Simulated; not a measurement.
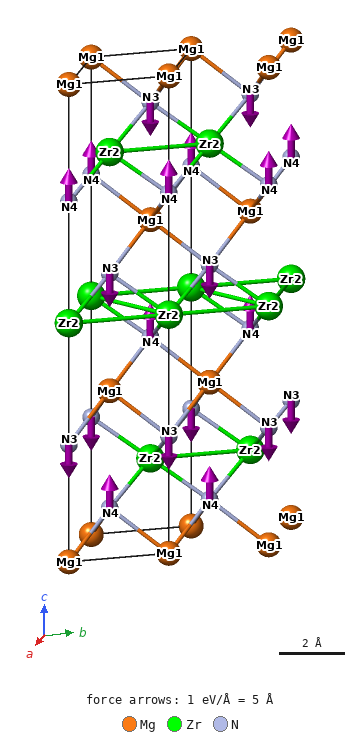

A changed version of a crystal of MgZrN2 (a generated structure, set up in R-3m) at its r2SCAN-relaxed geometry, with the computed forces as purple arrows. The picture is a ball-and-stick view of the conventional cell (3 times the calculation's cell), repeated 1 × 2 × 1 with one cell outlined, seen slightly off an axis. Lengths and directions refer to the drawn axes.

Method: DFT, HSE06, plane waves, PAW. (plane-wave cutoff 420 eV; k-point mesh 6 × 6 × 6; occupations fixed; no spin polarisation)

Question: Describe the distortion and the response.

Answer: The cell is strained by −0.4 % along c and +1.0 % across it (volume +1.6 %). The atoms and the free axis were relaxed with r2SCAN under that strain, and this is a single point on that geometry. Some distances before and after: Zr–Zr 3.214 → 3.246 Å, Mg–N 2.290 → 2.305 Å, N–Zr 2.222 → 2.232 Å. The space group stays R-3m (No. 166). The energy rises by 5.8 meV per atom. Pressure: −2.3 GPa before, −5.6 GPa after. The principal stresses (compression positive) are −2.1 GPa along c and −7.3 GPa across it. The largest forces, 0.22 eV/Å, act on N3 and N4; on N3 it points along −c. The band gap: 2.04 eV before, 2.12 eV after.

Timing: of two timed runs behind this (HSE06 single point; inputs of 4 atoms), the shorter needed 3.3 min of wall time and the longer 3.4 min, on 2 threads (processor not recorded). The program was a development build.
